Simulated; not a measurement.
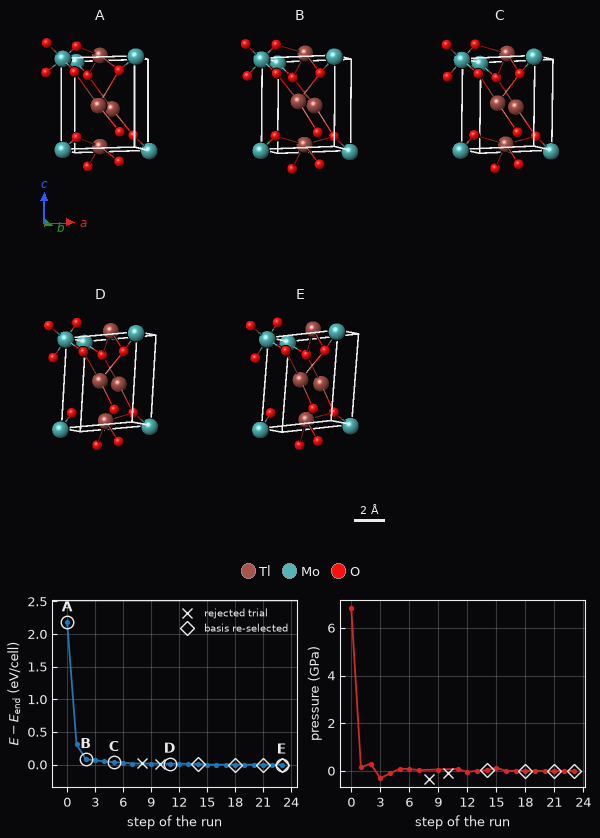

Frames of a relaxation of solid Tl2MoO4 (built on the Cu2HgI4-111 type type), marked on the history of the run. A ball-and-stick model of the cell of the calculation, reduced to other axes, seen from a free direction. Lengths and directions refer to the drawn axes.

Case: shaken.

Theory: DFT, PBEsol, plane waves, PAW. Set-up: plane-wave cutoff 420 eV; k-point mesh 4 × 4 × 4; occupations fermi dirac; smearing width 0.05 eV; no spin polarisation; cell and atoms relaxed; force threshold 0.01 eV/Å; at most 120 steps.

Question: Describe the path.

Answer: After 17 accepted moves (23 points after the start) the energy has fallen by 2.179 eV per cell of the calculation. The largest force component goes from 12 to 0.0034 eV/Å. Pressure: 6.83 GPa at the start and 0.00 GPa at the end. The line search rejected the trial steps at points 8, 10 of the run, counted from 0. At 4 points the geometry stayed and the basis and grid were re-selected for the new cell (energy shift of 4.3 meV per cell of the calculation at most each time). The largest move relative to the cell is that of an O atom, 0.53 Å along [−3 0 1]. By element the largest moves are O 0.53 Å, Tl 0.38 Å, Mo 0.25 Å. The drawn cell changes as follows: a 4.950 → 4.708 Å (−4.9 %), b 6.090 → 6.104 Å (+0.2 %), c 6.129 → 6.107 Å (−0.4 %), α 89.9° → 90.3°, β 88.5° → 79.3°, γ 88.7° → 79.4°; the volume changes by −8.2 %. Some distances before and after: O–Tl 2.423 → 3.054 Å, O–Tl 2.975 → 2.601 Å, O–Tl 2.945 → 2.619 Å, O–Tl 2.882 → 2.601 Å. Among the angles between lasting bonds that change: Tl–O–Mo 119.3° → 105.7°, O–Mo–O 97.6° → 109.2°, O–Mo–O 118.0° → 109.2°. The space group (tolerance 0.01 Å) goes from P1 (No. 1) to Cm (No. 8). Cost: 3 min on 4 threads of Arm Neoverse V1, with other jobs on the host, peak memory 0.6 GiB. Energy changes below include the shifts from bases selected anew. From step 0 to 2: Tl atoms move most (0.27 Å), volume −3.3 %, energy −2.095 eV per cell of the calculation. From step 2 to 5: a Tl atom moves most (0.19 Å), volume −1.8 %, energy −45.3 meV per cell of the calculation. From step 5 to 11: a Tl atom moves most (0.22 Å), volume −2.2 %, energy −25.6 meV per cell of the calculation. From step 11 to 23: an O atom moves most (0.11 Å), volume −1.2 %, energy −12.6 meV per cell of the calculation.
